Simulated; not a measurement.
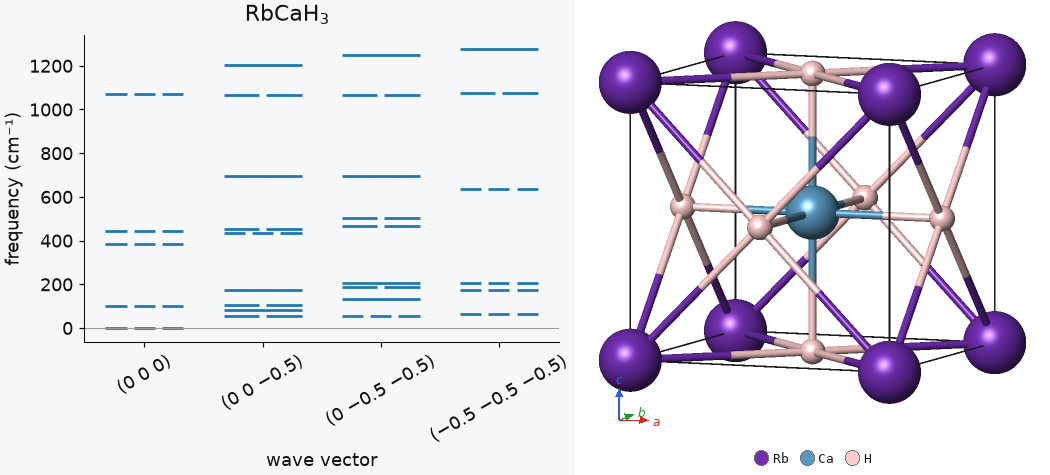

Caption: Phonon frequencies at several wave vectors (in fractions of the reciprocal vectors of the given cell) for RbCaH₃, space group Pm-3m (No. 221) (cell built by us, not taken from a database). Imaginary frequencies are drawn as negative. The cell is drawn beside the plot.

No frequency is imaginary, so the structure is stable to these displacements at the wave vectors computed. The highest mode among the wave vectors computed lies at 1274.6 cm⁻¹, at (−0.5 −0.5 −0.5) (at the zone centre itself the field of polar modes is left out).

How it was computed, with an electronic-structure code: harmonic phonon frequencies at the irreducible points of a q mesh with atoms at rest in the given cell, q in fractions of the reciprocal cell vectors, no long-range term at q = 0, imaginary frequencies are negative, the first points where there are many; plane waves with PAW datasets. Level: PBE, no spin polarisation.

wave cutoff 420 eV; k mesh 6×6×6; occupations fixed; pressure 0 GPa; phonon method linear response; q mesh 2×2×2.

Structure:
```xyz
5
Lattice="4.5395 0.0000 0.0000 0.0000 4.5395 0.0000 0.0000 0.0000 4.5395" Properties=species:S:1:pos:R:3 pbc="T T T"
Rb    0.0000    0.0000    0.0000
Ca    2.2697    2.2697    2.2697
H     2.2697    2.2697    0.0000
H     0.0000    2.2697    2.2697
H     2.2697    0.0000    2.2697
```

Cost: the PBE phonon run behind this took 3.5 min of wall time on one thread of Arm Neoverse V1, with a peak memory of 0.78 GiB. The command was `dft run input.yaml --threads 1 --pin off --max-ram 2560MiB --backend cpu --events-out ev --progress --plain --runs-dir out`. The host was shared with other jobs. The program was a development build.
